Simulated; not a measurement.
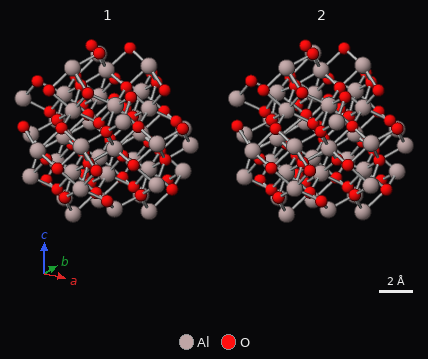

Two geometries of a defect cell of composition Al₄₇O₇₃ (cell charge +2), drawn at one scale. One is the start of a relaxation, the other its converged end. The picture is a ball-and-stick view of the atoms within 5.8 Å of the atom that moves most (axes of the cell of the calculation (origin shifted)), seen slightly off an axis.

The calculation used DFT, PBEsol, PAW, plane waves. Settings: plane-wave cutoff 420 eV; k-point mesh 1 × 1 × 1; mesh shifted by (0.25, 0.25, 0.25); collinear spin; atoms relaxed in a fixed cell; force threshold 0.03 eV/Å; at most 80 steps.

### Which geometry has the lower energy?

Structure 2 is the relaxed one. The atom that moves furthest is an O atom (0.42 Å along [−3 1 2]). Largest moves by element: O 0.42 Å, Al 0.19 Å. The cell doesn't change. Near-neighbour distances that change, for instance: O–O 1.885 → 1.262 Å, Al–O 2.000 → 2.297 Å, Al–O 1.859 → 2.067 Å, Al–O 2.073 → 1.937 Å. New near contacts form, among them: O–O (1.88 → 1.26 Å). Bond angles that change, for instance: O–Al–O 101.6° → 89.5°, O–Al–O 85.8° → 96.9°, O–Al–O 161.9° → 172.9°. After 9 geometry steps the energy has fallen by 2.864 eV per cell of the calculation. The largest force component goes from 2.3 to 0.0078 eV/Å. The program noted that the starting moments weren't kept.

Limits of the set-up: the cell is charged, on a uniform background, and energies carry no finite-size correction.

Cost: the PBEsol relaxation behind this (120 atoms in its input) took 22 s of wall time on one NVIDIA GB200 GPU, with 8 threads of Arm Neoverse V2. The command was `dft run in.yaml --threads 8 --pin off --max-ram 118750MiB --runs-dir r --events-out ev --progress --plain --backend cuda --devices 0, --max-vram 170GiB`. The host was shared, and the program was a development build.
